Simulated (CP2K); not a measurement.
# Single-point calculation of GaSb

The run: single-point calculation of GaSb (P6₃mc, 4 atoms in the cell). Method and program: with the settings of its input (CP2K 2026.2).

The structure was built on a prototype by a generator. Some settings of this run were made unusual or wrong on purpose. The geometry comes from this level: r2SCAN.

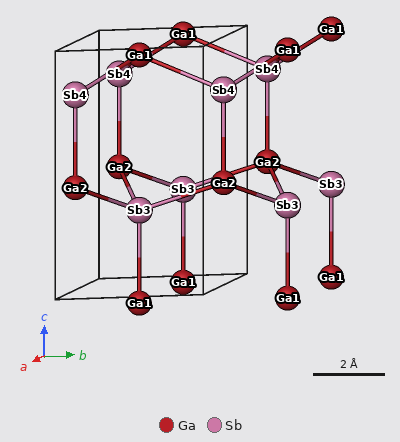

The input geometry (ball-and-stick view of the cell of the calculation, repeated 2 × 2 × 1, seen slightly off an axis; atoms are numbered from 1 in the order of the input). Near neighbours in the crystal (not all of them lie inside the picture): Ga has 4 Sb at 2.65 to 2.66 Å; Sb has 4 Ga at 2.65 to 2.66 Å.

**The input**
```
&GLOBAL
 PROJECT run
 RUN_TYPE ENERGY_FORCE
 PRINT_LEVEL LOW
&END GLOBAL
&FORCE_EVAL
 METHOD QS
 STRESS_TENSOR ANALYTICAL
 &DFT
  BASIS_SET_FILE_NAME BASIS_MOLOPT
  POTENTIAL_FILE_NAME GTH_POTENTIALS
  &QS
   EXTRAPOLATION USE_GUESS
  &END QS
  &MGRID
   CUTOFF 60
   REL_CUTOFF 50
  &END MGRID
  &XC
   &XC_FUNCTIONAL PBE
   &END XC_FUNCTIONAL
  &END XC
  &KPOINTS
   SCHEME MONKHORST-PACK 5 5 3
   SYMMETRY F
   FULL_GRID F
  &END KPOINTS
  &SCF
   ADDED_MOS 10
   EPS_SCF 1e-6
   MAX_SCF 80
   &DIAGONALIZATION
   &END DIAGONALIZATION
   &MIXING
    METHOD BROYDEN_MIXING
    ALPHA 0.3
   &END MIXING
   &SMEAR
    METHOD FERMI_DIRAC
    ELECTRONIC_TEMPERATURE [K] 232
   &END SMEAR
   &PRINT
    &ITERATION_INFO
    &END ITERATION_INFO
   &END PRINT
  &END SCF
  &PRINT
   &BAND_STRUCTURE
    FILE_NAME bands.bs
    ADDED_MOS 6
    &KPOINT_SET
     UNITS B_VECTOR
     SPECIAL_POINT 0.00000000 0.00000000 0.00000000
     NPOINTS 0
    &END KPOINT_SET
    &KPOINT_SET
     UNITS B_VECTOR
     SPECIAL_POINT 0.50000000 0.00000000 0.00000000
     NPOINTS 0
    &END KPOINT_SET
    &KPOINT_SET
     UNITS B_VECTOR
     SPECIAL_POINT 0.33333333 0.33333333 0.00000000
     NPOINTS 0
    &END KPOINT_SET
    &KPOINT_SET
     UNITS B_VECTOR
     SPECIAL_POINT 0.00000000 0.00000000 0.50000000
     NPOINTS 0
    &END KPOINT_SET
    &KPOINT_SET
     UNITS B_VECTOR
     SPECIAL_POINT 0.50000000 0.00000000 0.50000000
     NPOINTS 0
    &END KPOINT_SET
    &KPOINT_SET
     UNITS B_VECTOR
     SPECIAL_POINT 0.33333333 0.33333333 0.50000000
     NPOINTS 0
    &END KPOINT_SET
   &END BAND_STRUCTURE
  &END PRINT
 &END DFT
 &SUBSYS
  &CELL
   A 4.32363881 0.00000000 0.00000000
   B -2.16181940 3.74438104 0.00000000
   C 0.00000000 -0.00000000 7.11995932
  &END CELL
  &COORD
   SCALED
   Ga 0.33333333 0.66666667 0.00045014
   Ga 0.66666667 0.33333333 0.50045014
   Sb 0.33333333 0.66666667 0.37454986
   Sb 0.66666667 0.33333333 0.87454986
  &END COORD
  &KIND Ga
   BASIS_SET SZV-MOLOPT-SR-GTH
   POTENTIAL GTH-PBE
  &END KIND
  &KIND Sb
   BASIS_SET SZV-MOLOPT-SR-GTH
   POTENTIAL GTH-PBE
  &END KIND
 &END SUBSYS
 &PRINT
  &STRESS_TENSOR
  &END STRESS_TENSOR
  &FORCES
  &END FORCES
 &END PRINT
&END FORCE_EVAL
```

Run on 2 threads of Arm Neoverse N1, 16 GiB of memory available, shared host.

Launched with:
```bash
cp2k.psmp -i run.inp
```

**What the program printed**
```
3j1m33

 CP2K| version string:                                       CP2K version 2026.2
 CP2K|            -lib tblite libvori libbqb
 CP2K| Input file name                                                   run.inp

 GLOBAL| Force Environment number                                              1
 GLOBAL| Cholesky decomposition library                                ScaLAPACK
 GLOBAL| Direct generalized diagonalization requested                          F
 GLOBAL| Matrix multiplication library                                 ScaLAPACK

 GENERATE|  Preliminary Number of Bonds generated:                             0
 GENERATE|  Achieved consistency in connectivity generation.

 *******************************************************************************
 *******************************************************************************
 **                                                                           **
 **     #####                         ##              ##                      **
 **    ##   ##            ##          ##              ##                      **
 **   ##     ##                       ##            ######                    **
 **   ##     ##  ##   ##  ##   #####  ##  ##   ####   ##    #####    #####    **
 **   ##     ##  ##   ##  ##  ##      ## ##   ##      ##   ##   ##  ##   ##   **
 **   ##  ## ##  ##   ##  ##  ##      ####     ###    ##   ######   ######    **
 **    ##  ###   ##   ##  ##  ##      ## ##      ##   ##   ##       ##        **
 **     #######   #####   ##   #####  ##  ##  ####    ##    #####   ##        **
 **           ##                                                    ##        **
 **                                                                           **
 **                                                ... make the atoms dance   **
 **                                                                           **
 **                      J. Chem. Phys. 152, 194103 (2020)                    **
 **                                                                           **
 *******************************************************************************

 *** available. The full set of unoccupied MOs will be used. Use           ***
 *** 'ADDED_MOS -1' to always use all available MOs and to get rid of this ***
 *** warning.                                                              ***

 TOTAL NUMBERS AND MAXIMUM NUMBERS

  Total number of            - Atomic kinds:                                   2
                             - Atoms:                                          4
                             - Shell sets:                                     4
                             - Shells:                                        10
                             - Primitive Cartesian functions:                 22
                             - Cartesian basis functions:                     28
                             - Spherical basis functions:                     26

  Maximum angular momentum of- Orbital basis functions:                        2
                             - Local part of the GTH pseudopotential:          0
                             - Non-local part of the GTH pseudopotential:      4

 SCF PARAMETERS         Density guess:                                    ATOMIC
                        --------------------------------------------------------
                        max_scf:                                              80
                        max_scf_history:                                       0
                        max_diis:                                              4
                        --------------------------------------------------------
                        eps_scf:                                        1.00E-06
                        eps_scf_history:                                0.00E+00
                        eps_diis:                                       1.00E-01
                        eps_eigval:                                     1.00E-05
                        --------------------------------------------------------
                        level_shift [a.u.]:                             0.000000
                        added MOs                                         8    0
                        --------------------------------------------------------
                        Mixing method:                            BROYDEN_MIXING
                                                charge density mixing in g-space
                        --------------------------------------------------------
                        Smear method:                                FERMI_DIRAC
                        Electronic temperature [K]:                        232.0
                        Electronic temperature [a.u.]:                  7.35E-04
                        Accuracy threshold:                             1.00E-10
                        --------------------------------------------------------
                        No outer SCF

 Extrapolation method: initial_guess

 Number of electrons:                                                         36
 Number of occupied orbitals:                                                 18
 Number of molecular orbitals:                                                26

 Number of orbital functions:                                                 26
 Number of independent orbital functions:                                     26

 SCF WAVEFUNCTION OPTIMIZATION

  ------------------------------------------------------------------------------
     1 NoMix/Diag. 0.30E+00    0.3     0.90089076      -160.8332436586 -1.61E+02
     2 Broy./Diag. 0.30E+00    0.5     0.00621120      -161.3906747842 -5.57E-01
     3 Broy./Diag. 0.30E+00    0.5     0.01306098      -161.0266513797  3.64E-01
     4 Broy./Diag. 0.30E+00    0.5     0.00203403      -161.0036906693  2.30E-02
     5 Broy./Diag. 0.30E+00    0.5     0.00116836      -160.9940133284  9.68E-03
     6 Broy./Diag. 0.30E+00    0.5     0.00035713      -160.9880629089  5.95E-03
     7 Broy./Diag. 0.30E+00    0.5     0.00003325      -160.9875504007  5.13E-04
     8 Broy./Diag. 0.30E+00    0.5     0.00003598      -160.9874968715  5.35E-05
     9 Broy./Diag. 0.30E+00    0.5     0.00000076      -160.9874984406 -1.57E-06

  *** SCF run converged in     9 steps ***

  Electronic density on regular grids:        -36.1067460146       -0.1067460146
  Core density on regular grids:               35.9999999944       -0.0000000056
  Total charge density on r-space grids:       -0.1067460202
  Total charge density g-space grids:          -0.1067460202

  Overlap energy of the core charge distribution:               0.00000000630301
  Self energy of the core charge distribution:               -218.49417424422970
  Core Hamiltonian energy:                                     63.96663358235278
  Hartree energy:                                              17.23632792782711
  Exchange-correlation energy:                                -23.69628548946122
  Electronic entropic energy:                                  -0.00000022344239
  Fermi energy:                                                 0.16767004493206

  Total energy:                                              -160.98749844064022
  Total energy (extrapolated to T->0):                       -160.98749832891903

 KPOINTS| Band Structure Calculation
 KPOINTS| Number of k-point sets                                               6
 KPOINTS| Number of added MOs/bands                                            6
 KPOINTS| Number of k-points in set    1                                       1
 KPOINTS| In units of b-vector [2pi/Bohr]
 KPOINTS| Special point     1 not specifi     0.000000     0.000000     0.000000
 KPOINTS| Time for k-point line                                            0.003
 KPOINTS| Number of k-points in set    2                                       1
 KPOINTS| In units of b-vector [2pi/Bohr]
 KPOINTS| Special point     1 not specifi     0.500000     0.000000     0.000000
 KPOINTS| Time for k-point line                                            0.003
 KPOINTS| Number of k-points in set    3                                       1
 KPOINTS| In units of b-vector [2pi/Bohr]
 KPOINTS| Special point     1 not specifi     0.333333     0.333333     0.000000
 KPOINTS| Time for k-point line                                            0.003
 KPOINTS| Number of k-points in set    4                                       1
 KPOINTS| In units of b-vector [2pi/Bohr]
 KPOINTS| Special point     1 not specifi     0.000000     0.000000     0.500000
 KPOINTS| Time for k-point line                                            0.003
 KPOINTS| Number of k-points in set    5                                       1
 KPOINTS| In units of b-vector [2pi/Bohr]
 KPOINTS| Special point     1 not specifi     0.500000     0.000000     0.500000
 KPOINTS| Time for k-point line                                            0.002
 KPOINTS| Number of k-points in set    6                                       1
 KPOINTS| In units of b-vector [2pi/Bohr]
 KPOINTS| Special point     1 not specifi     0.333333     0.333333     0.500000
 KPOINTS| Time for k-point line                                            0.002

 ENERGY| Total FORCE_EVAL ( QS ) energy [hartree]           -160.987518688999359

 FORCES| Atomic forces [hartree/bohr]
 FORCES|   Atom     x               y               z               |f|
 FORCES|      1  1.72802883E-03 -9.97673604E-04 -3.31424465E-01   3.31430472E-01
 FORCES|      2 -1.72802894E-03  9.97672682E-04 -3.31424455E-01   3.31430462E-01
 FORCES|      3  3.84116313E-03 -2.21765239E-03  5.30225678E-03   6.91277392E-03
 FORCES|      4 -3.84116300E-03  2.21765326E-03  5.30223644E-03   6.91275852E-03
 FORCES| Sum     2.18531374E-11 -5.20515128E-11 -6.52244427E-01
 FORCES| Total atomic force                                       6.52244427E-01

 STRESS| Analytical stress tensor [bar]
 STRESS|                        x                   y                   z
 STRESS|      x        6.08104142099E+05  -5.54575762268E+04  -2.50329661160E-01
 STRESS|      y       -5.54575762268E+04   5.44067553725E+05  -4.32245376624E-01
 STRESS|      z       -2.50329661160E-01  -4.32245376624E-01   4.70208793887E+05
 STRESS| 1/3 Trace                                             5.40793496570E+05
 STRESS| Determinant                                           1.54122306660E+17

 STRESS| Eigenvectors and eigenvalues of the analytical stress tensor [bar]
 STRESS|                        1                   2                   3
 STRESS| Eigenvalues   4.70208793881E+05   5.12049030979E+05   6.40122664850E+05
 STRESS|      x           0.000005972557      0.500000892280      0.866024888605
 STRESS|      y           0.000010336877      0.866024888543     -0.500000892316
 STRESS|      z           0.999999999929     -0.000011938276     -0.000000003935
```

**Outcome**

| quantity | value |
| --- | --- |
| outcome | converged |
| space group (tolerance 0.01 Å) | P6₃mc (186) |
| electrons treated | 36 |
| free energy | −4380.6935 eV |
| band gap | 0.29 eV |
| pressure | 54.08 GPa |
| largest force (length of the vector) | 17.043 eV/Å |
| wall time | 5.5 s (CPU time 10 s) |
| peak memory | 0.16 GiB |

**Diagnosis**

Some settings of this run were drawn to be unusual or wrong. It converged; results that depend on the unusual settings are not reference values.
